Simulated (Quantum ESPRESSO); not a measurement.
## Energy of B along an even scaling of the cell

System: B (Pm-3m, 1 atom in the cell).
Method: Kohn-Sham DFT of a periodic cell, PBE, SSSP 1.3 efficiency PBE, no spin polarisation (Quantum ESPRESSO 7.5).

The 7 runs differ only in the geometry, by an even scaling of the cell at fixed fractional positions. The structure was built on a prototype by a generator; it need not be a known phase.

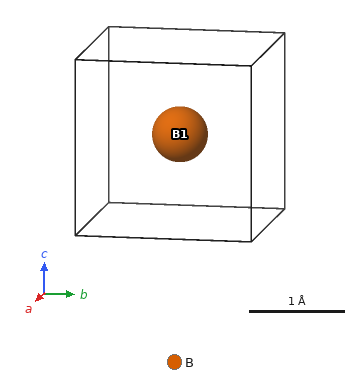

Figure 1. The structure of run 4 (ball-and-stick view of the cell of the calculation, seen slightly off an axis; atoms are numbered from 1 in the order of the input).

## Input of run 4
```
&CONTROL
  calculation = 'scf'
  prefix = 'pwscf'
  outdir = './tmp'
  pseudo_dir = './pseudo'
  tprnfor = .true.
  tstress = .true.
  disk_io = 'nowf'
/
&SYSTEM
  ibrav = 0
  nat = 1
  ntyp = 1
  ecutwfc = 55
  ecutrho = 440
  nbnd = 6
  occupations = 'smearing'
  smearing = 'fd'
  degauss = 0.00367493
/
&ELECTRONS
  conv_thr = 2d-10
  electron_maxstep = 120
  mixing_beta = 0.5
/
ATOMIC_SPECIES
B     10.8100 b_pbe_v1.4.uspp.F.UPF
CELL_PARAMETERS angstrom
   1.8852400000    0.0000000000    0.0000000000
   0.0000000000    1.8852400000    0.0000000000
   0.0000000000    0.0000000000    1.8852400000
ATOMIC_POSITIONS crystal
B      0.5000000000    0.5000000000    0.5000000000
K_POINTS automatic
14 14 14 0 0 0
```

Command:
```bash
OMP_NUM_THREADS=1 pw.x -in pw.in > pw.out
```

Run 5 differs from it as follows:
```diff
-   1.8852400000    0.0000000000    0.0000000000
-   0.0000000000    1.8852400000    0.0000000000
-   0.0000000000    0.0000000000    1.8852400000
+   1.8977253970    0.0000000000    0.0000000000
+   0.0000000000    1.8977253970    0.0000000000
+   0.0000000000    0.0000000000    1.8977253970
```

## Results, with one run withheld

```tsv
run	volume per atom (Å³)	free energy per atom, from the lowest run given (meV)	pressure (GPa)
1	6.298	19.58	16.04
2	6.432	8.48	10.16
3	6.566	2.09	4.80
4	6.700	0.00	−0.08
5	6.834	?	?
6	6.968	7.19	−8.57
7	7.102	15.80	−12.26
```

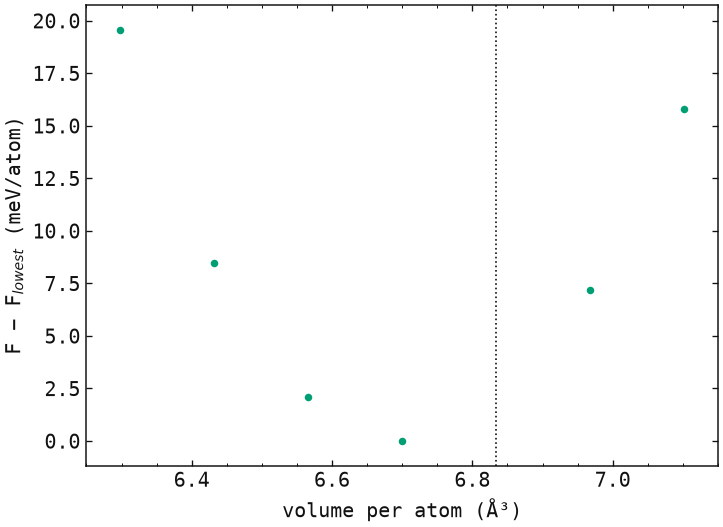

Figure 2. Free energy per atom of the runs given; the dotted line marks run 5.

Fit the runs given and predict run 5.

A cubic polynomial in V^(−2/3) (the Birch–Murnaghan form), fitted to the 6 runs given, misses them by under 0.01 meV per atom. With x = V^(−2/3) − 0.28228 Å⁻², it reads F = 0.13295 + 271.58 x + 1.384e+05 x² − 74026 x³ (meV per atom). At run 5 it gives 1.82 meV per atom, and the run itself gives 1.81. The slope of the fit gives a pressure −dF/dV of −4.36 GPa there, and the run prints −4.53 GPa. The two needn't agree exactly: the fit is approximate, and the printed stress is taken on a finite basis. The fit has its minimum at 6.703 Å³ per atom, where V d²F/dV² gives 233 GPa: the bulk modulus at this level, since symmetry fixes the shape and the positions.

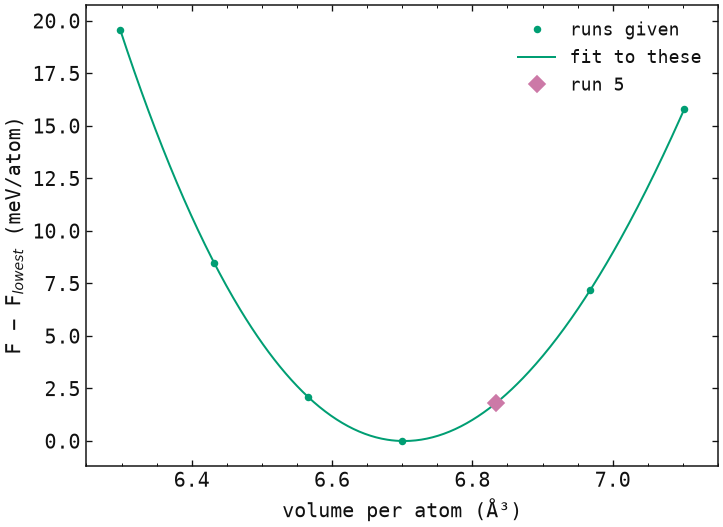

Figure 3. The fit and the withheld run.

## Some lines of the output (run 5)
```
[...]
     unit-cell volume          =      46.1208 (a.u.)^3
     number of k points=   120  Fermi-Dirac smearing, width (Ry)=  0.0037
     total energy              =      -6.31190798 Ry
     total energy              =      -6.31194393 Ry
     total energy              =      -6.31196722 Ry
     total energy              =      -6.31196781 Ry
     the Fermi energy is    10.1196 ev
!    total energy              =      -6.31196783 Ry
     The total energy is F=E-TS. E is the sum of the following terms:
     Computing stress (Cartesian axis) and pressure
          total   stress  (Ry/bohr**3)                   (kbar)     P=      -45.28
```

Timing: 7 timed runs behind this (PBE single point) needed 1.8 to 1.9 s of wall time each (median 1.9 s), on one thread of Arm Neoverse V2. The hosts were shared with other jobs.
